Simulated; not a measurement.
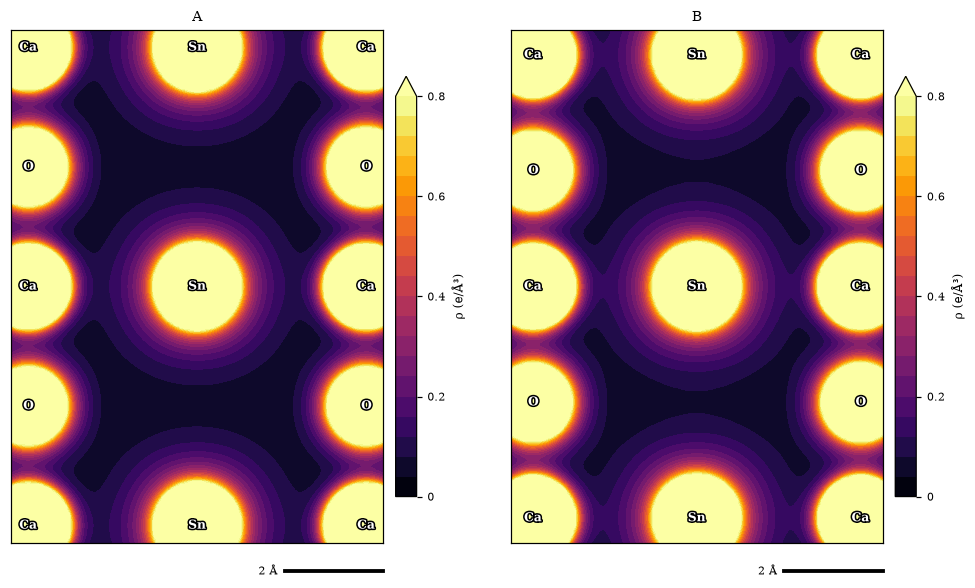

Ca₃SnO. The valence electron density of two cells that differ in size, on the (110) plane of each (indices in the axes of the calculation cell), at one length scale and on one colour scale; one has 20.7 and the other 22.7 Å³ an atom.

Space group Pm-3m; a generated structure, not necessarily the stable one.

These are results of DFT PBE, scalar-relativistic, plane waves, PAW, not measurements.

In a PAW calculation such maps are meaningful between the atoms, not at the nuclei.

The larger cell:

```xyz
10
Lattice="-3.4261 3.4261 4.8429 3.4261 -3.4261 4.8429 3.4261 3.4261 -4.8429" Properties=species:S:1:pos:R:3 pbc="T T T"
Ca    0.0000    0.0000    7.2643
Ca    0.0000    0.0000    2.4214
Ca    1.7119    1.7142    0.0000
Ca   -1.7119    1.7142    4.8429
Ca    1.7142    1.7119    4.8429
Ca    5.1380    1.7119    0.0000
Sn    3.4261    0.0000    2.4214
Sn    0.0000    3.4261    2.4214
O     0.0000    0.0000    0.0000
O     0.0000    0.0000    4.8429
```

The smaller cell: a = 6.639 Å, b = 6.639 Å, c = 6.639 Å, α = 119.98°, β = 119.98°, γ = 90.03°.

Question: Which is the denser cell? Describe the effect of the change.

Answer: Panel B is the smaller cell, by 9 % in volume. From the larger cell to the smaller, one Ca–Sn contact goes from 3.42 to 3.32 Å, and the density at its midpoint from 0.13 to 0.15 e/Å³; Ca–O goes from 2.42 to 2.35 Å, and the density at its midpoint from 0.24 to 0.29 e/Å³; the pressure goes from 0.0 to 6 GPa.

Wall times with 10 atoms in the input: PBE fixed-volume relaxation, 63 s; PBE cell relaxation, 2.3 min. They ran on one thread of Arm Neoverse V1. Launch command: `dft run input.yaml --threads 1 --pin off --max-ram 2560MiB --backend cpu --events-out ev --progress --plain --runs-dir out`. The times give a sense of scale, and aren't a controlled comparison. The hosts were shared with other jobs. The program was a development build.
